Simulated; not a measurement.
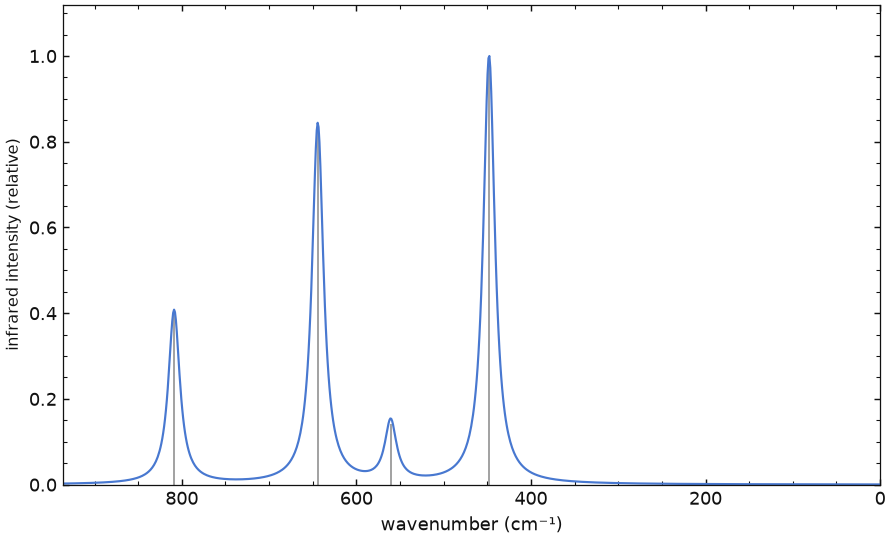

Computed with an electronic-structure code: perturbation theory at the zone centre of a relaxed insulator, optical modes (intensities summed over a level), dielectric tensors and Born charges, a negative frequency is imaginary, spin-unpolarised plane waves. Level: PBEsol.

- periodic directions: 3
- potentials: PAW
- wave cutoff: 420 eV
- k mesh: 6×6×8

Structure:
```
CELL_PARAMETERS angstrom
4.19463 0.00000 0.00000
0.00000 4.19463 0.00000
0.00000 0.00000 2.67845
ATOMIC_POSITIONS crystal
Si 0.50000 0.50000 0.50000
Si 0.00000 0.00000 0.00000
O 0.19394 0.80606 0.50000
O 0.80606 0.19394 0.50000
O 0.30606 0.30606 0.00000
O 0.69394 0.69394 0.00000
```

Caption: Infrared spectrum of the zone-centre phonons for SiO₂, space group P4_2/mnm (No. 136) (cell built by us, not taken from a database). Lines are broadened by Lorentzians of 16 cm⁻¹ full width; the spectrum is scaled to its strongest line. These are zero-field (TO) frequencies; inactive modes don't show.

The strongest infrared line is at 448.0 cm⁻¹, followed by 644.2 (84 % of it), 808.8 (41 % of it) and 560.7 (14 % of it).

Limits of the calculation: empty bands loosely converged; reference bands not vouched for.

Run time: the PBEsol phonon run behind this took 13 s (wall time) on one NVIDIA H100 GPU, with 2 threads of AMD EPYC 7R13 (Zen 3). The host was shared, so the time is rough. The program was a development build.
